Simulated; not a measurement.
**C2H6O2 (SMILES OCCO): density, localisation and related maps**

```xyz
10

O     1.5947    0.4775   -0.3586
C     0.4673    0.5675    0.4749
C    -0.4669   -0.6014    0.2630
O    -0.8610   -0.6911   -1.0964
H     1.2722    0.1892   -1.2200
H    -0.0788    1.5095    0.2991
H     0.8210    0.5836    1.5096
H    -1.3345   -0.5283    0.9314
H     0.0554   -1.5356    0.4812
H    -1.4694    0.0291   -1.2842
```

Geometry: PBE0-D4/def2-TZVP.

Level of theory: isolated molecule in a Gaussian basis; Kohn-Sham density functional theory, functional PBE0-DH.

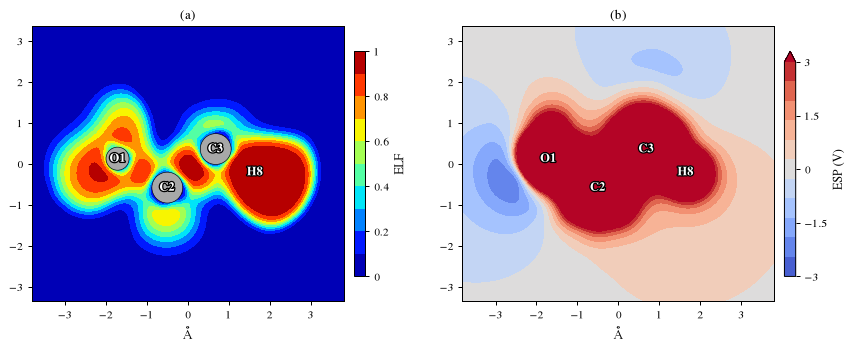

Figure 1. (a) ELF; (b) molecular electrostatic potential on the plane of atoms C2, C3 and H8. Grey discs cover the atomic cores in the ELF map.

What do the fields say about this system?

Answer. Atoms in the plane: O, C and H. C–O (1.40 Å): the ELF peaks at about 0.90 between the atoms; a polar covalent bond. C–C (1.51 Å): the ELF peaks at about 0.95 between the atoms; localised, covalent bonding. C–H (1.10 Å): the ELF climbs to about 1 towards the hydrogen, as it does in any bond to H (a covalent bond by its length). The ELF also peaks beside O1, away from the bonds: lone-pair regions. In this plane, outside the dense part of the molecule, the potential is most negative (−2.5 V) near O1.

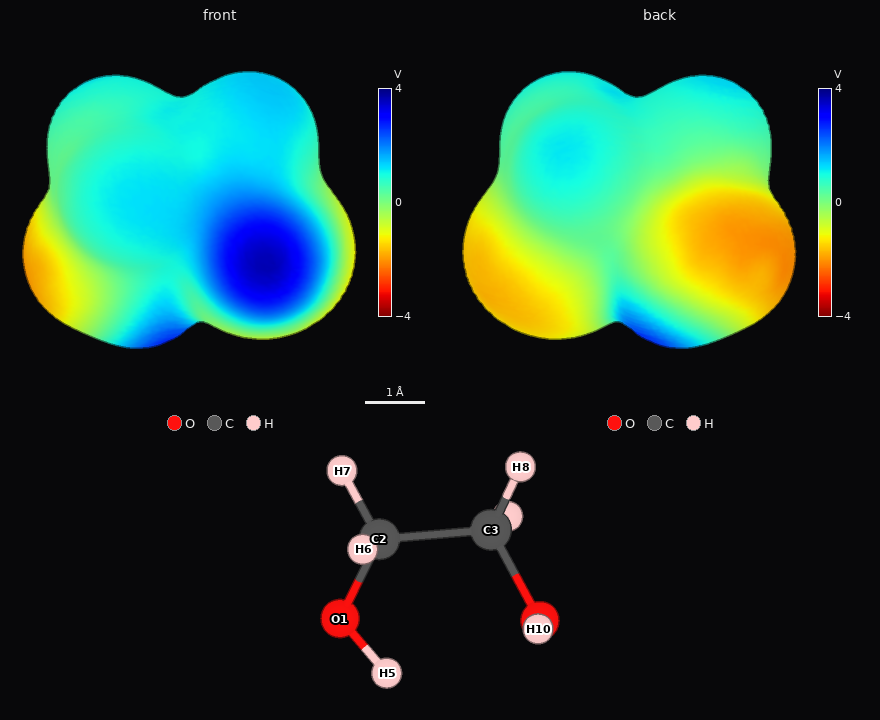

Figure 2. The molecular electrostatic potential painted on the density surface at 0.004 e/bohr³, seen from the front and from behind; red is negative and blue positive. The bare structure is drawn below in the same view.

Which sites attract a positive test charge, and which a negative one?

Answer. A positive charge is drawn to the negative regions and a negative charge to the positive ones. The most negative region (about −2.1 V) lies over O1, the most positive (about +3.5 V) over H10. O1 is a likely acceptor of a hydrogen bond.

How polar is the molecule by this calculation?

Answer. Its dipole moment is 2.39 D.

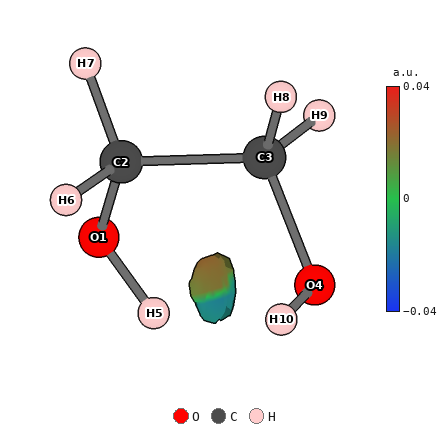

Figure 3. Non-covalent interaction (NCI) plot: the surface where the reduced density gradient is 0.5, for densities under 0.05 a.u., coloured by sign(λ₂)ρ; seen at a tilt.

Identify the weak interactions.

Answer. H5···O4 (2.3 Å): a hydrogen bond (blue, attractive).

Run time: the run behind this (10 atoms in its input) needed 11 s on one thread of Arm Neoverse V1. Launch command: `dft run input.yaml --threads 1 --pin off --max-ram 2610MiB --events-out events.jsonl --progress --plain --runs-dir runs`. The host was shared, and the program was a development build.
